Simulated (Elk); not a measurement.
# Cu: density-of-states calculation

The run: density-of-states calculation of Cu (Fm-3m, 4 atoms in the cell). Method and program: DFT, LDA (Perdew-Wang), all-electron APW+lo, core hole, Dirac cores, scalar-relativistic bands, no spin polarisation (Elk 11.2.3 (patched build)).

The structure was built on a prototype by a generator; it need not be a known phase. It belongs to a series of runs on one base structure; here: hole of 0.75 electron in 2s of atom 1 (Cu).

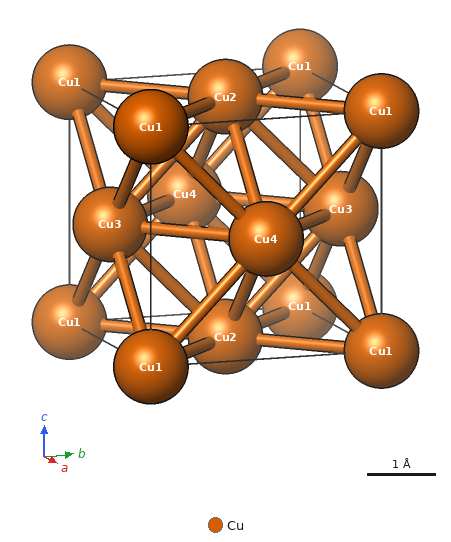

The input geometry (ball-and-stick view of the cell of the calculation, seen slightly off an axis; atoms are numbered from 1 in the order of the input).

### Input file (elk.in)
```
tasks
  0
  10

xctype
  3

rgkmax
  7.0

gmaxvr
  12.0

lmaxapw
  8

lmaxo
  6

lmaxi
  3

nrmtscf
  1.5

nempty
  10

epspot
  1e-06

epsengy
  1e-05

maxscl
  120

lradstp
  4

swidth
  0.003

sppath
  './'

avec
  6.85816873237 0.00000000000 0.00000000000
  0.00000000000 6.85816873237 0.00000000000
  0.00000000000 0.00000000000 6.85816873237

atoms
  2
  'Cu_h1.in'
  1
  0.000000000000 0.000000000000 0.000000000000   0.000 0.000 0.000
  'Cu.in'
  3
  0.500000000000 0.500000000000 0.000000000000   0.000 0.000 0.000
  0.500000000000 0.000000000000 0.500000000000   0.000 0.000 0.000
  0.000000000000 0.500000000000 0.500000000000   0.000 0.000 0.000

ngridk
  7 7 7

wplot
  150 100 1
  -0.45 0.75
```

### Species file Cu.in
```
 'Cu'                                       : spsymb
 'copper'                                   : spname
  -29.0000                                  : spzn
   115837.2717                              : spmass
  0.371391E-06    2.3000    42.9740    500    : rminsp, rmt, rmaxsp, nrmt
  10                                        : nstsp
   1   0   1   2.00000  T                   : nsp, lsp, ksp, occsp, spcore
   2   0   1   2.00000  T
   2   1   1   2.00000  T
   2   1   2   4.00000  T
   3   0   1   2.00000  T
   3   1   1   2.00000  F
   3   1   2   4.00000  F
   3   2   2   4.00000  F
   3   2   3   6.00000  F
   4   0   1   1.00000  F
   1                                        : apword
    0.1500   0  F                           : apwe0, apwdm, apwve
   0                                        : nlx
   5                                        : nlorb
   0   2                                    : lorbl, lorbord
    0.1500   0  F                           : lorbe0, lorbdm, lorbve
    0.1500   1  F
   1   2                                    : lorbl, lorbord
    0.1500   0  F                           : lorbe0, lorbdm, lorbve
    0.1500   1  F
   2   2                                    : lorbl, lorbord
    0.1500   0  F                           : lorbe0, lorbdm, lorbve
    0.1500   1  F
   1   2                                    : lorbl, lorbord
    0.1500   0  F                           : lorbe0, lorbdm, lorbve
   -2.6152   0  T
   2   2                                    : lorbl, lorbord
    0.1500   0  F                           : lorbe0, lorbdm, lorbve
   -0.1918   0  T
```

Run on 1 thread of Intel Xeon (Granite Rapids), 64 GiB of memory available, shared host.

Run as:
```bash
OMP_NUM_THREADS=1 elk
```

### Standard output
```
┌─────────────────────────────────┐
│ Elk code version 11.2.3 started │
└─────────────────────────────────┘

┌──────────────────┐
│ Current task : 0 │
└──────────────────┘

Warning(gndstate): core states of species 1 leak from the muffin-tin :   0.2397902097E-03

Warning(gndstate): core states of species 2 leak from the muffin-tin :   0.2897663998E-03

┌───────────────────┐
│ Current task : 10 │
└───────────────────┘

Info(writedos):
 Total density of states written to TDOS.OUT

 Partial density of states written to PDOS_Sss_Aaaaa.OUT
 for all species and atoms

 Spin-quantisation axis :    0.000000000       0.000000000       1.000000000

 Eigenvalues of a random matrix symmetrised with the site
 symmetries in the Yₗₘ basis written to ELMIREP.OUT for all
 species and atoms. Degenerate eigenvalues correspond to
 irreducible representations of each site symmetry group

 Interstitial density of states written to IDOS.OUT

 Fermi energy is at zero in plots

 DOS units are states/Hartree/unit cell

┌──────────────────┐
│ Elk code stopped │
└──────────────────┘
```

### INFO.OUT (set-up, first and last loops)
```
┌─────────────────────────┐
│ Elk code version 11.2.3 │
└─────────────────────────┘

All units are atomic (Hartree, Bohr, etc.)

┌─────────────────────────────────────────────────┐
│ Ground-state run starting from atomic densities │
└─────────────────────────────────────────────────┘

Lattice vectors :
   6.858168732       0.000000000       0.000000000
   0.000000000       6.858168732       0.000000000
   0.000000000       0.000000000       6.858168732

Reciprocal lattice vectors :
  0.9161607934       0.000000000       0.000000000
   0.000000000      0.9161607934       0.000000000
   0.000000000       0.000000000      0.9161607934

Unit cell volume      :    322.5703888
Brillouin zone volume :   0.7689801111

Muffin-tin inner radius fraction :   0.1000000000E-01

Nuclei treated as point charges

Species : 1 (Cu_h1)
 parameters loaded from : Cu_h1.in
 name : copper
 nuclear charge    :   -29.00000000
 electronic charge :    29.00000000
 atomic mass :    115837.2717
 muffin-tin radius :    2.300000000
 number of radial points in muffin-tin :    749
 inner part over the whole radius :   0.9724198455E-02
 number on inner part of muffin-tin    :    533
 approximate nuclear radius :   0.7406004541E-04
 number of mesh points to nuclear radius :    267
 atomic positions (lattice), magnetic fields (Cartesian) :
  1 :   0.00000000  0.00000000  0.00000000    0.00000000  0.00000000  0.00000000

Species : 2 (Cu)
 parameters loaded from : Cu.in
 name : copper
 nuclear charge    :   -29.00000000
 electronic charge :    29.00000000
 atomic mass :    115837.2717
 muffin-tin radius :    2.300000000
 number of radial points in muffin-tin :    749
 inner part over the whole radius :   0.9724198455E-02
 number on inner part of muffin-tin    :    533
 approximate nuclear radius :   0.7406004541E-04
 number of mesh points to nuclear radius :    267
 atomic positions (lattice), magnetic fields (Cartesian) :
  1 :   0.50000000  0.50000000  0.00000000    0.00000000  0.00000000  0.00000000
  2 :   0.50000000  0.00000000  0.50000000    0.00000000  0.00000000  0.00000000
  3 :   0.00000000  0.50000000  0.50000000    0.00000000  0.00000000  0.00000000

Total number of atoms per unit cell :    4
Total muffin-tin volume :    203.8600417
 ratio of muffin-tin to unit cell volume :   0.6319862230

Spin treatment :
 spin-unpolarised

Number of Bravais lattice symmetries :   48
Number of crystal symmetries         :   48
Crystal has inversion symmetry
Real symmetric eigensolver will be used

k-point grid :      7     7     7
k-point offset :    0.000000000       0.000000000       0.000000000
k-point set is reduced with full crystal symmetry group
Total number of k-points :       20

Muffin-tin radius times maximum |G+k| :    7.000000000
 using average radius
Maximum |G+k| for APW functions       :    3.043478261
Maximum (1/2)|G+k|²                   :    4.631379962
Maximum |G| for potential and density :    12.00000000
Constant for pseudocharge density :    7
 order of it for each species :   14  14
 order of it for pair densities of each species (exact exchange by exxq0 0: 14) :   10  10
Radial integration step length :    4

G-vector grid sizes :     27    27    27
Number of G-vectors :     9435

Maximum angular momentum used for
 APW functions            :    8
 outer part of muffin-tin :    6
 inner part of muffin-tin :    3

Total nuclear charge    :   -116.0000000
Total core charge       :    47.25000000
Total valence charge    :    68.75000000
Total excess charge     :    0.000000000
Total electronic charge :    116.0000000

Effective Wigner radius, rₛ :   0.8723537515

Number of empty states         :     40
Total number of valence states :     75
Total number of core states    :     48

Third-order local-orbitals added for an l without core states : T
Total number of local-orbitals :     88

Exchange-correlation functional :      3     0     0
 Perdew-Wang/Ceperley-Alder, Phys. Rev. B 45, 13244 (1992)
 gradient requirement :    0
 local density approximation (LDA)

Smearing type :    3
 Fermi-Dirac
Smearing width :   0.3000000000E-02
Effective electronic temperature (K) :    947.3250744

Mixing type :    3
 Broyden mixing, J. Phys. A: Math. Gen. 17, L317 (1984)

Kohn-Sham potential initialised from atomic data

┌──────────────────────────────┐
│ Self-consistent loop started │
└──────────────────────────────┘

┌─────────────────┐
│ Loop number : 1 │
└─────────────────┘

Energies :
 Fermi                       :     0.20307208701363
 sum of occupied eigenvalues :     -3770.9667175882
 electron kinetic            :      6659.7788217464
 core electron kinetic       :      5928.9732349393
 Coulomb                     :     -12983.567949408
 Coulomb potential           :     -10132.716416453
 nuclear-nuclear             :     -1124.4602317065
 electron-nuclear            :     -13626.595030360
 Hartree                     :      1767.4873126588
 Madelung                    :     -7917.2097411816
 xc potential                :     -298.02912288155
 exchange                    :     -246.05427217099
 correlation                 :     -10.184066314851
 electron entropic           :    -0.13007790407789E-02
 total energy                :     -6580.0287669266

Charges :
 core                        :    47.25000000
 valence                     :    68.75000000
 interstitial                :    4.599361992
 muffin-tins (core leakage)
  species : 1 (Cu_h1)
   atom 1                    :    28.09260426     (  0.2584666348E-03)
  species : 2 (Cu)
   atom 1                    :    27.76934458     (  0.3265396841E-03)
   atom 2                    :    27.76934458     (  0.3265396841E-03)
   atom 3                    :    27.76934458     (  0.3265396841E-03)
 total in muffin-tins        :    111.4006380
 total calculated charge     :    115.9980441
 total charge                :    116.0000000
 error                       :   0.1955906228E-02

┌─────────────────┐
│ Loop number : 2 │
└─────────────────┘

Energies :
 Fermi                       :     0.20090773166484
 sum of occupied eigenvalues :     -3771.3280785716
 electron kinetic            :      6663.2856339428
 core electron kinetic       :      5930.4178565447
 Coulomb                     :     -12985.015467518
 Coulomb potential           :     -10131.971721348
 nuclear-nuclear             :     -1124.4602317065
 electron-nuclear            :     -13630.233580853
 Hartree                     :      1769.6783450417
 Madelung                    :     -7919.0296068435
 xc potential                :     -302.64199116600
 exchange                    :     -246.17989467949
 correlation                 :     -10.187504673084
 electron entropic           :    -0.12799705592365E-02
 total energy                :     -6578.0985128980

Charges :
 core                        :    47.25000000
 valence                     :    68.75000000
 interstitial                :    4.560034422
 muffin-tins (core leakage)
  species : 1 (Cu_h1)
   atom 1                    :    28.07733286     (  0.2581028615E-03)
  species : 2 (Cu)
   atom 1                    :    27.78754424     (  0.3247316843E-03)
   atom 2                    :    27.78754424     (  0.3247316843E-03)
   atom 3                    :    27.78754424     (  0.3247316843E-03)
 total in muffin-tins        :    111.4399656
 total calculated charge     :    115.9980510
 total charge                :    116.0000000
 error                       :   0.1948983541E-02

RMS change in Kohn-Sham potential (target) :   0.4316889399     (  0.1000000000E-05)
Absolute change in total energy (target)   :    1.930254029     (  0.1000000000E-04)

[... loops left out ...]

┌──────────────────┐
│ Loop number : 18 │
└──────────────────┘

Energies :
 Fermi                       :     0.25320358656686
 sum of occupied eigenvalues :     -3769.1859083797
 electron kinetic            :      6689.2703239022
 core electron kinetic       :      5929.4259913962
 Coulomb                     :     -13010.798402111
 Coulomb potential           :     -10115.740005952
 nuclear-nuclear             :     -1124.4602317065
 electron-nuclear            :     -13697.988671873
 Hartree                     :      1811.6505014690
 Madelung                    :     -7952.9283991348
 xc potential                :     -342.71622633002
 exchange                    :     -248.58681958528
 correlation                 :     -10.254431573031
 electron entropic           :    -0.10857404775879E-02
 total energy                :     -6580.3704151073

Charges :
 core                        :    47.25000000
 valence                     :    68.75000000
 interstitial                :    3.814704023
 muffin-tins (core leakage)
  species : 1 (Cu_h1)
   atom 1                    :    27.92560276     (  0.2397902123E-03)
  species : 2 (Cu)
   atom 1                    :    28.08656441     (  0.2897664079E-03)
   atom 2                    :    28.08656441     (  0.2897664079E-03)
   atom 3                    :    28.08656441     (  0.2897664079E-03)
 total in muffin-tins        :    112.1852960
 total calculated charge     :    115.9981907
 total charge                :    116.0000000
 error                       :   0.1809296963E-02

RMS change in Kohn-Sham potential (target) :   0.4165282353E-07 (  0.1000000000E-05)
Absolute change in total energy (target)   :   0.2731439963E-05 (  0.1000000000E-04)

Convergence targets achieved

┌──────────────────┐
│ Loop number : 19 │
└──────────────────┘

Energies :
 Fermi                       :     0.25320355199610
 sum of occupied eigenvalues :     -3769.1859097077
 electron kinetic            :      6689.2703220575
 core electron kinetic       :      5929.4259903283
 Coulomb                     :     -13010.798401211
 Coulomb potential           :     -10115.740006236
 nuclear-nuclear             :     -1124.4602317065
 electron-nuclear            :     -13697.988669675
 Hartree                     :      1811.6505001713
 Madelung                    :     -7952.9283980925
 xc potential                :     -342.71622552889
 exchange                    :     -248.58681951074
 correlation                 :     -10.254431569523
 electron entropic           :    -0.10857402942335E-02
 total energy                :     -6580.3704159737

Charges :
 core                        :    47.25000000
 valence                     :    68.75000000
 interstitial                :    3.814704228
 muffin-tins (core leakage)
  species : 1 (Cu_h1)
   atom 1                    :    27.92560272     (  0.2397902097E-03)
  species : 2 (Cu)
   atom 1                    :    28.08656435     (  0.2897663998E-03)
   atom 2                    :    28.08656435     (  0.2897663998E-03)
   atom 3                    :    28.08656435     (  0.2897663998E-03)
 total in muffin-tins        :    112.1852958
 total calculated charge     :    115.9981907
 total charge                :    116.0000000
 error                       :   0.1809296910E-02

┌──────────────────────────────┐
│ Self-consistent loop stopped │
└──────────────────────────────┘

Warning : core states of species 1 leak from the muffin-tin :   0.2397902097E-03

Warning : core states of species 2 leak from the muffin-tin :   0.2897663998E-03

Wrote STATE.OUT
```

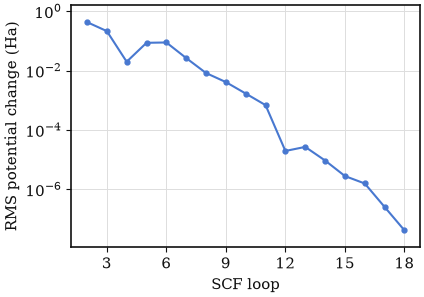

Convergence of the self-consistent field: RMS potential change against the SCF loop. The residual comes down, with one marked jump up, by a factor of about 4, at step 5.

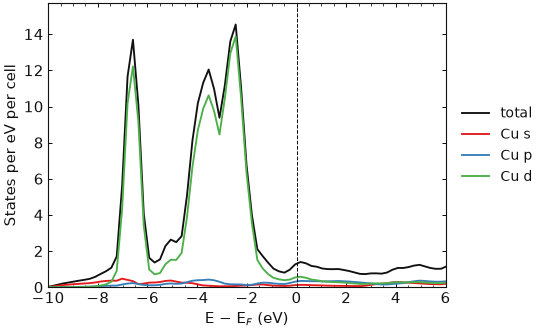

Density of states (resolved by atom and angular momentum inside the muffin-tin spheres), with energies from the Fermi level.

### Summary

| quantity | value |
| --- | --- |
| outcome | converged |
| space group (tolerance 0.01 Å) | Fm-3m (225) |
| total energy | −6580.370416 hartree |
| Fermi energy | 0.253204 hartree |
| wall time | 29 s |
| peak memory | 0.07 GiB |

### Notes

Warnings of the run: core states of species 1 leak from the muffin-tin; core states of species 2 leak from the muffin-tin.
